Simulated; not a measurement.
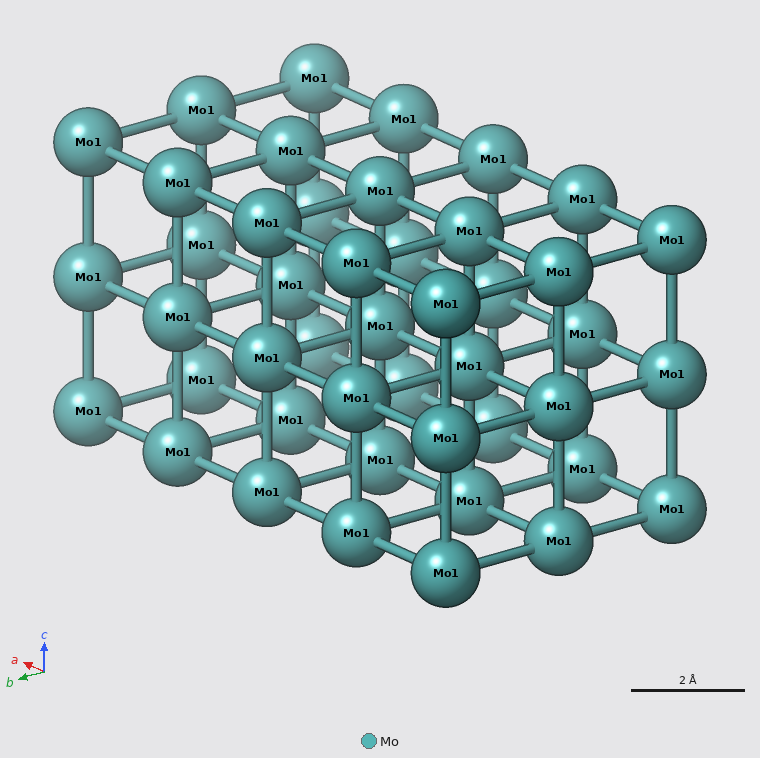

Figure 1. The input geometry (ball-and-stick view of the cell of the calculation, repeated 4 × 2 × 2, seen at an oblique angle; atoms are numbered from 1 in the order of the input). An atom can appear more than once, as a periodic image. Near neighbours in the periodic cell (some may lie outside the picture): Mo has 6 Mo at 2.55 Å.

Band-structure calculation, with input and output: Mo

The run: band-structure calculation of Mo (Pm-3m, 1 atom in the cell). Method and program: DFT, LDA, PAW with the program's default frozen-core files, scalar-relativistic, no spin polarisation.

It belongs to a series of runs on one base structure; here: volume scaled by 1, PAW files. Figures and captions count atoms from 1; the log counts them from 0 in places.

## Log
```
Engine: dft, aarch64-unknown-linux-gnu
Pseudopotentials: kind: paw
Pseudopotential: Mo, paw, valence charge 14, recommended cutoff 420 eV (normal), Mo.paw
Functional definition: SPW92
  exchange = slater_x
  correlation = pw_c
Crystal: 1 atoms, lattice volume = 16.674 Å³
Basis set: ecut = 420 eV, 341 PW (Γ)
Bands: 11, of which v1, the nominal top of the filled ones, is band 7 counted from 1 (6 counted from 0)
Symmetry: 48 space group operations
Space group: Pm-3m (ITA 221), of the structure as read, at distance tolerance 2.6e-5 Å
k-points: 165 of 4913
Non-local potential: Mo, projectors of the file, l = 0: 3, l = 1: 2, l = 2: 2, l = 3: 1
PAW form: soft (Blöchl's): semilocal exchange-correlation on the pseudo side does not see the compensation charge
PAW frozen core: Mo, regenerated for the run's functional, and the local potential with it (the file was generated under x = pbe(κ = 0.804, μ = 0.2195149727645171), c = pbe(β = 0.06672455060314922))
PAW one-centre angular grid: Mo, 590 points (default); XC on 64 Gauss nodes
Initial density: superposition of atomic densities (neutral atoms: chi_scale 0, normalization atom), corrected by the library's trained network
Initial wavefunctions: pseudopotential atomic-orbital guess
Functional: x = slater, c = lda
SCF iter   1: F=—  HF=-4841.691376 eV  |F-HF|=—  |Δ(HF+E_count)|=         —  Δρ=7.11e-3  dr2=2.60e-3  ethr=1.77e-3  ⟨swp⟩=5.1  Hψ=10773  notcnv=0
preconditioner: auto → none  [metal: Δε(μ)=0.015 eV  Ē_g=7.663 eV  σ=0.050 eV  W_gap=0.07  n_scr=6 (ndim 8)  ℏωp=22.3 eV  f_vac=0.000  D(μ)=0.88/eV (n_scr^D=6)  sad-step TF]
SCF iter   2: F=—  HF=-4841.691056 eV  |F-HF|=—  |Δ(HF+E_count)|=   3.20e-4  Δρ=4.04e-3  dr2=7.80e-4  ethr=1.85e-5  ⟨swp⟩=1.7  Hψ=3437  notcnv=0
SCF iter   3: F=—  HF=-4841.691036 eV  |F-HF|=—  |Δ(HF+E_count)|=   2.04e-5  Δρ=7.54e-4  dr2=9.06e-5  ethr=5.57e-6  ⟨swp⟩=1.0  Hψ=1813  notcnv=0
SCF iter   4: F=—  HF=-4841.691002 eV  |F-HF|=—  |Δ(HF+E_count)|=   3.37e-5  Δρ=1.86e-4  dr2=2.42e-6  ethr=6.47e-7  ⟨swp⟩=2.8  Hψ=2902  notcnv=0
SCF iter   5: F=—  HF=-4841.691002 eV  |F-HF|=—  |Δ(HF+E_count)|=   3.16e-7  Δρ=7.87e-5  dr2=5.64e-7  ethr=1.73e-8  ⟨swp⟩=2.0  Hψ=2967  notcnv=0
SCF iter   6: F=-4841.691001 eV  HF=-4841.691001 eV  |F-HF|=4.61e-8  |Δ(HF+E_count)|=   2.29e-7  Δρ=2.41e-5  dr2=5.28e-8  ethr=7.14e-10  ⟨swp⟩=5.7  Hψ=9998  notcnv=0
SCF 1 converged in 6 iterations: F = -4841.691001 eV  dr2 = 5.28e-8
  greatest PAW one-centre occupation: 0.999 electrons in one spin orbital (limit 2), on the Mo atom at site 0 (counted from 0), in its partial waves of l = 0
NSCF: frozen V_eff on 57 k-points
SCF converged after 6 iterations
Free energy (F): -4841.691001 eV
Harris-Foulkes:  -4841.691001 eV  (|F-HF|=4.61e-8)
Internal energy: -4841.683795 eV  (E = F + TS)
E sigma→0 (E₀):  -4841.687398 eV
Entropy (-TS):   -0.007206 eV (-7.206 meV/atom)
Fermi energy:    19.120894 eV
--- Per-component energies (eV) ---
  E_band       = -78.375381
  E_kinetic    = 443.469050
  E_local      = -897.292175  (includes V_loc(G=0)·N_el)
  E_nonlocal   = 150.344610
  E_hartree    = 301.172694
  E_xc         = -182.259170
  E_vxc        = -228.460348  (∫ρ·V_xc dr)
  E_paw        = -3090.353478  (= ΣΔE_a)
  E_vpaw       = -148.775021  (= ΣTr[D̂ρ^β])
  E_aug_tail   = 0.000030  (compensation charges beyond the density's cutoff)
  E_ewald      = -1567.238172
  E_core_change = 0.472816  (= ΣΔE_core)
  E_smearing   = -0.007206  (= −TS)
  E_closure    = 0.000000  (closes the sum)
  Σ components = -4841.691001   (vs F -4841.691001, Δ=0.00e0)
--- Forces (eV/Å), atoms counted from 1 ---
  atom   1  Mo     0.00000000    -0.00000000     0.00000000
  max |Σ_I F_I| component: 2.47e-31 eV/Å
--- Stress (GPa, compression-positive) ---
       -0.001086       0.000000       0.000000
        0.000000      -0.001086       0.000000
        0.000000       0.000000      -0.001086
  P = ⅓ Tr σ = -0.0011 GPa (-0.011 kbar)
--- Band table (eV; the first three rows and the last of 165) ---
  k-point 0: bands = ["-41.8388", "-15.0258", "-15.0258", "-15.0258", "12.4995", "14.7284", "14.7284", "23.2708", "23.2708", "23.2708", "34.9518"]
  k-point 1: bands = ["-41.8309", "-15.0895", "-15.0204", "-15.0204", "12.6122", "14.7570", "14.8585", "23.1058", "23.1058", "23.2825", "34.3972"]
  k-point 2: bands = ["-41.8080", "-15.2696", "-15.0049", "-15.0049", "12.9203", "14.8404", "15.2561", "22.6637", "22.6637", "23.3163", "33.1385"]
  k-point 164: bands = ["-41.1458", "-16.2596", "-16.2578", "-16.2578", "15.1164", "15.1720", "15.1720", "25.7507", "25.7507", "26.9976", "32.1744"]
--- Löwdin populations: 1 site ---
  site symbol       q [e]
     0     Mo     13.9487
  spilling = 0.003667 (of n_electrons = 14.000000)
```

## File rho_z.tsv
```
# z_ang	rho[e/angstrom^3]
# format = dft-planar-average/11
# lattice	2.554746112	0.000000000	0.000000000
# lattice	0.000000000	2.554746112	0.000000000
# lattice	0.000000000	0.000000000	2.554746112
# sites	1
# site	42	0.000000000	0.000000000	0.000000000
0.000000	1.755365e0
0.141930	1.679757e0
0.283861	1.463305e0
0.425791	1.148665e0
0.567721	8.161826e-1
0.709652	5.451273e-1
0.851582	3.725614e-1
0.993512	2.858936e-1
1.135443	2.485767e-1
1.277373	2.377299e-1
1.419303	2.485767e-1
1.561234	2.858936e-1
1.703164	3.725614e-1
1.845094	5.451273e-1
1.987025	8.161826e-1
2.128955	1.148665e0
2.270885	1.463305e0
2.412816	1.679757e0
```

## File v_z.tsv
```
# z_ang	v_es[eV]	v_tot[eV]
# format = dft-planar-average/11
# xc	lda
# density_cutoff_ev	1680
# datasets	Mo=:simpson_from_first_knot:soft:shift=-1654400
# lattice	2.554746112	0.000000000	0.000000000
# lattice	0.000000000	2.554746112	0.000000000
# lattice	0.000000000	0.000000000	2.554746112
# sites	1
# site	42	0.000000000	0.000000000	0.000000000
0.000000	-6.124166e0	-2.238890e1
0.141930	-5.232200e0	-2.128261e1
0.283861	-2.660946e0	-1.808114e1
0.425791	1.271510e0	-1.317503e1
0.567721	6.025142e0	-7.265222e0
0.709652	1.085273e1	-1.302502e0
0.851582	1.494715e1	3.734834e0
0.993512	1.775440e1	7.199230e0
1.135443	1.923454e1	9.044444e0
1.277373	1.967634e1	9.600361e0
1.419303	1.923454e1	9.044444e0
1.561234	1.775440e1	7.199230e0
1.703164	1.494715e1	3.734834e0
1.845094	1.085273e1	-1.302502e0
1.987025	6.025142e0	-7.265222e0
2.128955	1.271510e0	-1.317503e1
2.270885	-2.660946e0	-1.808114e1
2.412816	-5.232200e0	-2.128261e1
```

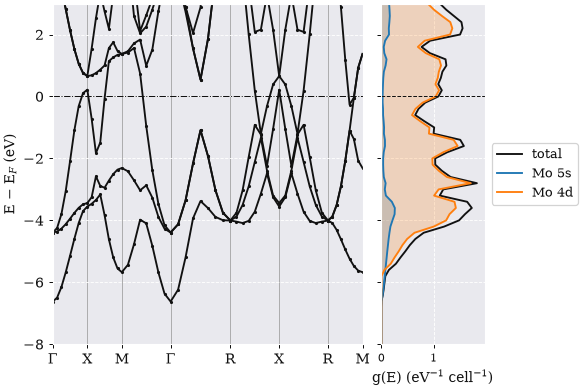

Figure 2. Band structure along Γ–X–M–Γ–R–X–R–M and density of states (projected on Löwdin-orthogonalised atomic shells), with energies from the Fermi level. Bands cross the Fermi level: a metal at this level of theory.

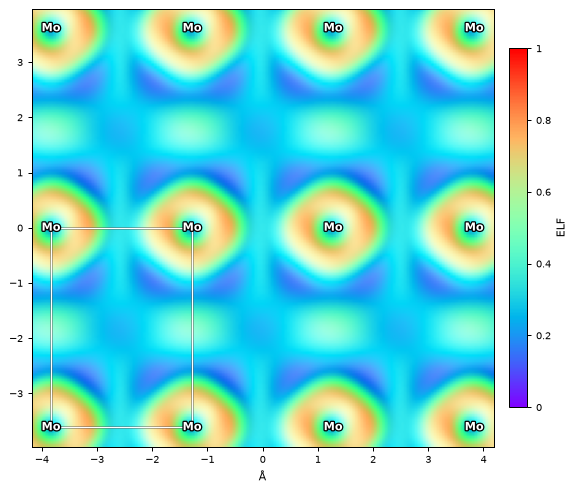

Figure 3. Electron localisation function on the (101) plane of the conventional cell. Atoms in the plane: Mo. Mo–Mo (2.55 Å): the ELF is about 0.30 at the midpoint (no localised pair between them). The strong features right at Mo lie inside the PAW spheres (semicore, d or f shells) and say nothing about bonding. In a PAW calculation such maps are meaningful between the atoms, not at the nuclei.

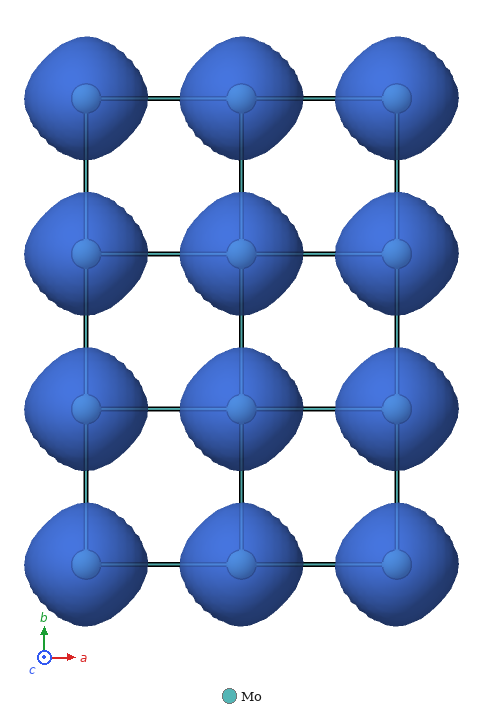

Figure 4. Isosurface of the valence electron density at 0.8 e/Å³ (blue), seen along the c axis. Sticks mark near contacts. The outline is the cell set on symmetry axes. At this value the density breaks into separate islands; it holds about 70 % of the electrons treated as valence (semicore included). It is pinched off along the Mo–Mo (2.55 Å) contacts. On the grid the lowest density along these lines, outside the cores, is 0.52 e/Å³ (Mo–Mo, 2.55 Å).

The run was set up as follows.

## The input
```yaml
crystal:
  lattice:
    - [2.554746112, 0.0, 0.0]
    - [0.0, 2.554746112, 0.0]
    - [0.0, 0.0, 2.554746112]
  atoms:
    - { symbol: Mo, position: [0.0, 0.0, 0.0] }
kpoints:
  mp_grid: { grid: [17, 17, 17] }
  band_path:
    path:
      - [0.0, 0.0, 0.0]
      - [0.0, 0.5, 0.0]
      - [0.5, 0.5, 0.0]
      - [0.0, 0.0, 0.0]
      - [0.5, 0.5, 0.5]
      - [0.0, 0.5, 0.0]
      - [0.5, 0.5, 0.5]
      - [0.5, 0.5, 0.0]
    npoints: 8
scf:
  occupations: { method: fermi_dirac, width: 0.05 }
hamiltonian:
  xc: lda
  pseudopotentials: { kind: paw }
output:
  forces: true
  stress: true
  eigenvalues: true
  populations: true
  dos: { projected: true, de: 0.2, e_range: [-14, 8] }
  write_density: true
  write_potential: true
  elf: true
  volumetric_format: npy
```

Launched with:
```bash
dft run input.yaml --threads 1 --pin off --max-ram 2048MiB --backend cpu --events-out ev --progress --plain --runs-dir out
```

## Summary

| quantity | value |
| --- | --- |
| outcome | converged |
| space group (tolerance 0.01 Å) | Pm-3m (221) |
| electrons treated | 14 |
| free energy | −4841.6910 eV |
| Fermi energy | 19.121 eV |
| pressure | 0.00 GPa |
| electronic character | metal |
| largest force (length of the vector) | under 0.001 eV/Å |
| hardware | 1 thread of Arm Neoverse V1, 112 GiB of memory available, shared host |
| wall time | 3.5 s |
| peak memory | 0.28 GiB |
